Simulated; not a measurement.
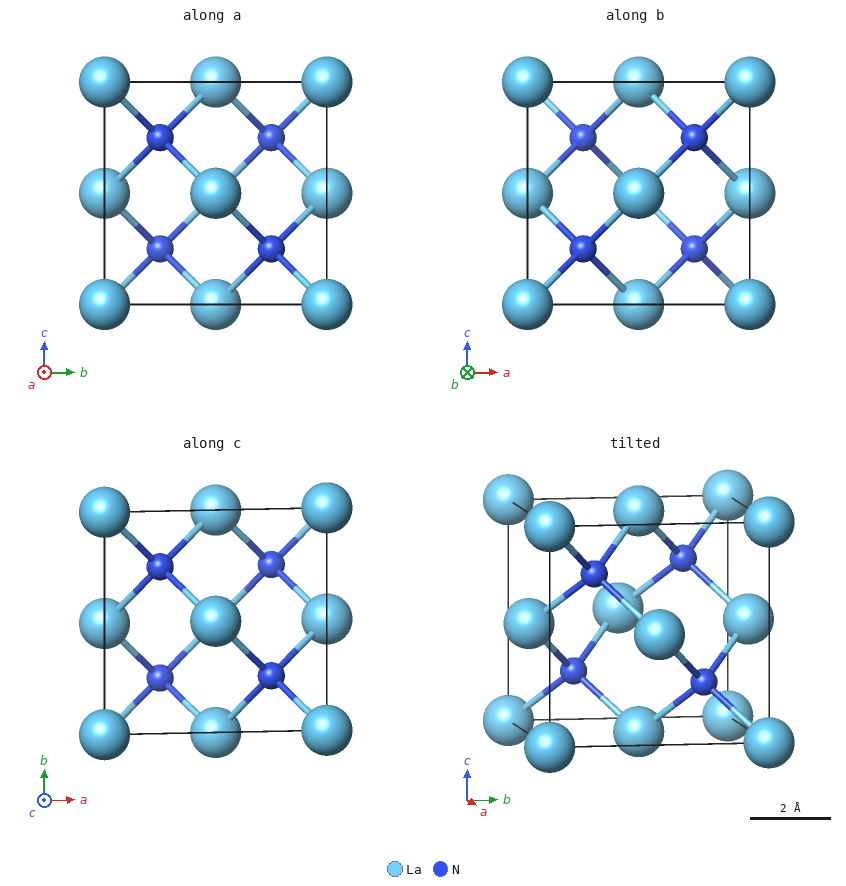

A ball-and-stick rendering, viewed along the a axis, along the b axis, along the c axis and slightly off an axis. Atoms at the boundary of the drawn cell (a repeat of the simulation cell) (the box) are drawn once for each face, edge or corner they touch.

Lattice parameters: a = 5.613 Å, b = 5.613 Å, c = 5.613 Å, α = 90.00°, β = 90.00°, γ = 88.85°. Put a along x and b in the xy plane.

Question: Put the structure into a POSCAR file.

Answer:
```
La N
1.0
     5.613    0.000    0.000
     0.112    5.612    0.000
     0.000    0.000    5.613
La N
4 4
Direct
  0.0000 0.0000 0.0000
  0.5000 0.5000 0.0000
  0.5000 0.0000 0.5000
  0.0000 0.5000 0.5000
  0.2500 0.2500 0.2500
  0.7500 0.7500 0.2500
  0.7500 0.2500 0.7500
  0.2500 0.7500 0.7500
```

The initial geometry was a structure type filled with these elements by a generator (whether the compound takes this form wasn't checked). The cell was then strained or its atoms displaced on purpose. It was the input of a calculation with the program.

Timing: the PBE single point behind this (2 atoms in its input) took 7.6 s (wall time) on 2 threads of Arm Neoverse N1, with a peak memory of 0.4 GiB. Command: `dft run input.yaml --threads 2 --pin off --max-ram 2662MiB --backend cpu --events-out ev --progress --plain --runs-dir out`. The host was shared, and the program was a development build.
